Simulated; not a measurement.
System: rocksalt PbS, space group Fm-3m, 2 atoms in the primitive cell, relaxed with r2SCAN; cubic a = 5.974 Å. Starting point: PBE, norm-conserving set, no spin polarisation, no spin-orbit coupling, 4×4×4 k mesh, 850 eV cutoff, fixed occupations. Many-body step: G0W0 with empty bands 200, screening cutoff 140 eV and frequency treatment contour deformation.

In PBE the smallest gap over these k points is 0.44 eV, with direct gaps of 0.44 eV at L, 2.23 eV at (0.00, 0.25, −0.25) and 3.18 eV at W.

### What does G0W0 give?

Over the k points that were corrected, the smallest gap goes from 0.44 eV in PBE (direct at L) to 0.59 eV in G0W0 (direct at L), a change of +0.15 eV (+33 %). Counted from the valence top, the lowest empty level moves by +0.15 eV at L, +0.22 eV at (0.00, 0.25, −0.25) and +0.29 eV at W: a spread of 0.14 eV on a mean of 0.22 eV, so one scissor shift describes this level only roughly. Only two empty levels a point were corrected, so a higher one could drop under them. Down to 4.2 eV under the top, the filled levels keep their spacing within a few percent.

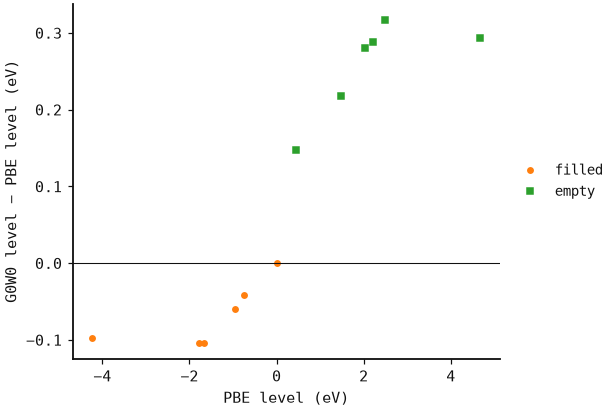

Change of each level from PBE to G0W0 against its PBE energy, both sets counted from their own valence top.

```csv
k point,PBE direct gap (eV),G0W0 direct gap (eV)
L,0.44,0.59
"(0.00, 0.25, −0.25)",2.23,2.49
W,3.18,3.53
```

The k mesh is coarse (spacing up to 0.46 Å⁻¹), so the values aren't converged. The GW screening of so narrow a gap isn't settled on this k mesh. Spin-orbit coupling is left out, which matters for Pb. Bands, cutoffs and mesh are finite, so these values aren't at the basis limit.

Time and hardware: the run behind this (2 atoms in its input) took 37 s of wall time on 2 threads of Arm Neoverse V1, with a peak memory of 0.51 GiB. Launch command: `dft run input.yaml --threads 2 --pin off --max-ram 3686MiB --backend cpu --events-out ev --progress --plain --runs-dir out`. The host was shared, and the program was a development build.
